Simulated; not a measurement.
## InSb: one change and its effect

System: InSb (4 atoms in the cell).
Method of the first run: DFT, r2SCAN, plane waves, PAW, no spin polarisation.

The structure was built on a prototype by a generator. The geometry comes from this level: r2SCAN. Text and figures count atoms from 1; the logs count them from 0 in places.

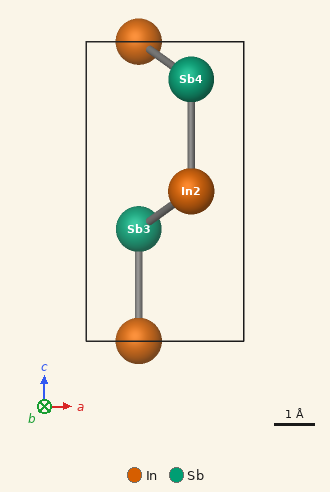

The structure (ball-and-stick view of the cell of the calculation, along the b axis; atoms are numbered from 1 in the order of the input). Near neighbours in the crystal (not all of them lie inside the picture): In has 4 Sb at 2.84 to 2.85 Å; Sb has 4 In at 2.84 to 2.85 Å.

**The input, the first run**
```yaml
crystal:
  lattice:
    - [4.6247156346, 0.0, 0.0]
    - [-2.3123578173, 4.0051212249, 0.0]
    - [0.0, 0.0, 7.6100696011]
  atoms:
    - { symbol: In, position: [0.3333333333, 0.6666666667, 0.0004896623] }
    - { symbol: In, position: [0.6666666667, 0.3333333333, 0.5004896623] }
    - { symbol: Sb, position: [0.3333333333, 0.6666666667, 0.3745103377] }
    - { symbol: Sb, position: [0.6666666667, 0.3333333333, 0.8745103377] }
kpoints:
  mp_grid: { grid: [6, 6, 4] }
  band_path:
    path:
      - [0.0, 0.0, 0.0]
      - [0.5, 0.0, 0.0]
      - [0.3333333333, 0.3333333333, 0.0]
      - [0.0, 0.0, 0.5]
      - [0.5, 0.0, 0.5]
      - [0.3333333333, 0.3333333333, 0.5]
    npoints: 1
hamiltonian:
  xc: r2scan
scf:
  occupations: { method: fermi_dirac, width: 0.02 }
  n_extra_bands: 5
output:
  forces: true
  stress: true
  eigenvalues: true
```

Command:
```bash
dft run input.yaml --threads 2 --pin off --max-ram 2764MiB --backend cpu --events-out ev --progress --plain --runs-dir out
```

Hardware: 2 threads of Arm Neoverse V1, 24 GiB of memory available, shared host.

**Output, shortened to warnings, some set-up lines, iterations and results (the first run)**
```
Basis set: ecut = 500 eV, 3597 PW (Γ), exchange–correlation on 144×144×240 points (64 copies of the dense FFT grid, shifted against one another)
Symmetry: 12 space group operations
k-points: 21 of 144 (time reversal used)
Initial density: superposition of atomic densities (neutral atoms: chi_scale 0, normalization atom), corrected by the library's trained network
[...]
SCF iter   1: F=—  HF=-24222.811606 eV  |F-HF|=—  |Δ(HF+E_count)|=         —  Δρ=5.87e-3  dr2=2.70e-2  dr2_τ=1.26e-2  ethr=1.77e-3  ⟨swp⟩=7.7  Hψ=3292  notcnv=0
SCF iter   2: F=—  HF=-24222.824390 eV  |F-HF|=—  |Δ(HF+E_count)|=   1.28e-2  Δρ=2.47e-3  dr2=4.51e-3  dr2_τ=1.37e-4  ethr=4.83e-5  ⟨swp⟩=3.0  Hψ=1380  notcnv=0  defer=20
SCF iter   3: F=—  HF=-24222.825035 eV  |F-HF|=—  |Δ(HF+E_count)|=   6.45e-4  Δρ=7.49e-4  dr2=7.77e-4  dr2_τ=9.20e-6  ethr=8.06e-6  ⟨swp⟩=3.0  Hψ=1132  notcnv=0  defer=20
SCF iter   4: F=—  HF=-24222.825160 eV  |F-HF|=—  |Δ(HF+E_count)|=   1.24e-4  Δρ=1.79e-4  dr2=9.27e-5  dr2_τ=8.59e-7  ethr=1.39e-6  ⟨swp⟩=2.0  Hψ=744  notcnv=0  defer=20
SCF iter   5: F=—  HF=-24222.825136 eV  |F-HF|=—  |Δ(HF+E_count)|=   2.40e-5  Δρ=6.00e-5  dr2=1.26e-5  dr2_τ=7.55e-8  ethr=1.66e-7  ⟨swp⟩=3.0  Hψ=1262  notcnv=0  defer=20
SCF iter   6: F=—  HF=-24222.825138 eV  |F-HF|=—  |Δ(HF+E_count)|=   2.11e-6  Δρ=2.45e-5  dr2=1.70e-6  dr2_τ=1.34e-8  ethr=2.25e-8  ⟨swp⟩=2.9  Hψ=1232  notcnv=0  defer=20
SCF iter   7: F=-24222.825139 eV  HF=-24222.825139 eV  |F-HF|=6.32e-8  |Δ(HF+E_count)|=   8.20e-7  Δρ=6.92e-6  dr2=8.76e-8  dr2_τ=5.29e-10  ethr=1.79e-10  ⟨swp⟩=9.1  Hψ=3272  …
SCF 1 converged in 7 iterations: F = -24222.825139 eV  dr2 = 8.76e-8
NSCF: frozen V_eff on 6 k-points
SCF converged after 7 iterations
Free energy (F): -24222.825139 eV
Harris-Foulkes:  -24222.825139 eV  (|F-HF|=6.32e-8)
Internal energy: -24222.824736 eV  (E = F + TS)
E sigma→0 (E₀):  -24222.824937 eV
Entropy (-TS):   -0.000403 eV (-0.101 meV/atom)
Fermi energy:    6.843760 eV
--- Per-component energies (eV) ---
  E_band       = -579.264021
  E_kinetic    = 897.927300
  E_local      = -6509.489461  (includes V_loc(G=0)·N_el)
  E_nonlocal   = 1462.934297
  E_hartree    = 2801.242520
  E_xc         = -655.129736
  E_vxc        = -417.076340  (∫ρ·V_xc dr)
  E_paw        = -17575.699885  (= ΣΔE_a)
  E_vpaw       = -1644.744811  (= ΣTr[D̂ρ^β])
  E_aug_tail   = 0.000014  (compensation charges beyond the density's cutoff)
  E_vtau       = 28.688919  (kinetic-family band-sum trace: ∫τ·v_τ [+ j·A + Jᵃ·Aᵃ] dr)
  E_ewald      = -4647.552950
  E_core_change = 2.943166  (= ΣΔE_core)
  E_smearing   = -0.000403  (= −TS)
  E_closure    = -0.000000  (closes the sum)
  Σ components = -24222.825139   (vs F -24222.825139, Δ=0.00e0)
--- Forces (eV/Å), atoms counted from 1 ---
  atom   1  In     0.00000000     0.00000000     0.00048671
  atom   2  In     0.00000000    -0.00000000     0.00048671
  atom   3  Sb     0.00000000     0.00000000    -0.00046902
  atom   4  Sb    -0.00000000    -0.00000000    -0.00046902
  max |Σ_I F_I| component: 3.54e-5 eV/Å
--- Stress (GPa, compression-positive) ---
       -0.000972      -0.000000       0.000000
        0.000000      -0.000972      -0.000000
        0.000000      -0.000000      -0.020734
  P = ⅓ Tr σ = -0.0076 GPa (-0.076 kbar)
```

The second run used a changed input.

**The two runs side by side**

| quantity | the first run | the second run |
| --- | --- | --- |
| outcome | converged | converged |
| free energy per atom (eV) | −6055.7063 | −6041.2730 |
| gap on the mesh (eV) | 0.05 | 0.00 |
| pressure (GPa) | −0.01 | 1.46 |
| largest force (eV/Å) | 0.000 | 0.009 |
| SCF iterations | 7 | 6 |
| irreducible k-points | 21 | 21 |
| plane waves at Γ | 3597 | 2779 |
| wall time (shared host) | 12 s | 6.4 s |

Which change of the input explains these differences?

The change (lines with − go, lines with + come):
```diff
-  xc: r2scan
+  xc: pbe
```

The total energies belong to different methods, so their difference says nothing on which is more stable or more accurate. The gap of 0.05 eV on the mesh closes. The pressure goes from −0.01 to 1.46 GPa. The functional changes from r2SCAN to PBE. The SCF takes 6 iterations against 7. The default cutoff goes from 500 to 420 eV with the change. The plane waves at Γ go from 3597 to 2779. On the same kind of shared host the second run took about 0.51 times as long.

**Output, shortened to warnings, some set-up lines, iterations and results (the second run)**
```
Basis set: ecut = 420 eV, 2779 PW (Γ), exchange–correlation on 64×64×108 points (8 copies of the dense FFT grid, shifted against one another)
Symmetry: 12 space group operations
k-points: 21 of 144 (time reversal used)
Initial density: superposition of atomic densities (neutral atoms: chi_scale 0, normalization atom), corrected by the library's trained network
[...]
SCF iter   1: F=—  HF=-24165.096965 eV  |F-HF|=—  |Δ(HF+E_count)|=         —  Δρ=1.48e-3  dr2=7.21e-3  ethr=1.77e-3  ⟨swp⟩=7.4  Hψ=3029  notcnv=0
SCF iter   2: F=—  HF=-24165.091875 eV  |F-HF|=—  |Δ(HF+E_count)|=   5.09e-3  Δρ=8.12e-4  dr2=1.74e-3  ethr=1.29e-5  ⟨swp⟩=2.0  Hψ=1325  notcnv=0  defer=19
SCF iter   3: F=—  HF=-24165.091820 eV  |F-HF|=—  |Δ(HF+E_count)|=   5.54e-5  Δρ=3.09e-4  dr2=1.34e-4  ethr=3.11e-6  ⟨swp⟩=2.3  Hψ=1183  notcnv=0  defer=19
SCF iter   4: F=—  HF=-24165.091857 eV  |F-HF|=—  |Δ(HF+E_count)|=   3.70e-5  Δρ=1.32e-4  dr2=3.17e-5  ethr=2.39e-7  ⟨swp⟩=2.0  Hψ=1044  notcnv=0  defer=19
SCF iter   5: F=—  HF=-24165.091900 eV  |F-HF|=—  |Δ(HF+E_count)|=   4.34e-5  Δρ=5.26e-5  dr2=2.98e-6  ethr=5.65e-8  ⟨swp⟩=2.0  Hψ=1053  notcnv=0  defer=19
SCF iter   6: F=-24165.091900 eV  HF=-24165.091900 eV  |F-HF|=7.31e-8  |Δ(HF+E_count)|=   2.09e-7  Δρ=7.19e-6  dr2=6.64e-8  ethr=1.79e-10  ⟨swp⟩=8.2  Hψ=3526  notcnv=0
SCF 1 converged in 6 iterations: F = -24165.091900 eV  dr2 = 6.64e-8
NSCF: frozen V_eff on 6 k-points
SCF converged after 6 iterations
Free energy (F): -24165.091900 eV
Harris-Foulkes:  -24165.091900 eV  (|F-HF|=7.31e-8)
Internal energy: -24165.091509 eV  (E = F + TS)
E sigma→0 (E₀):  -24165.091705 eV
Entropy (-TS):   -0.000391 eV (-0.098 meV/atom)
Fermi energy:    7.001975 eV
--- Per-component energies (eV) ---
  E_band       = -541.773492
  E_kinetic    = 900.169890
  E_local      = -6504.254976  (includes V_loc(G=0)·N_el)
  E_nonlocal   = 1459.807650
  E_hartree    = 2796.349194
  E_xc         = -706.798804
  E_vxc        = -390.240026  (∫ρ·V_xc dr)
  E_paw        = -17462.811562  (= ΣΔE_a)
  E_vpaw       = -1599.964844  (= ΣTr[D̂ρ^β])
  E_aug_tail   = 0.000049  (compensation charges beyond the density's cutoff)
  E_ewald      = -4647.552950
  E_smearing   = -0.000391  (= −TS)
  E_closure    = 0.000000  (closes the sum)
  Σ components = -24165.091900   (vs F -24165.091900, Δ=0.00e0)
--- Forces (eV/Å), atoms counted from 1 ---
  atom   1  In     0.00000000     0.00000000     0.00894723
  atom   2  In    -0.00000000    -0.00000000     0.00894723
  atom   3  Sb     0.00000000     0.00000000    -0.00894606
  atom   4  Sb    -0.00000000    -0.00000000    -0.00894606
  max |Σ_I F_I| component: 2.34e-6 eV/Å
--- Stress (GPa, compression-positive) ---
        1.479526       0.000000       0.000000
       -0.000000       1.479526      -0.000000
        0.000000      -0.000000       1.421601
  P = ⅓ Tr σ = 1.4602 GPa (14.602 kbar)
```
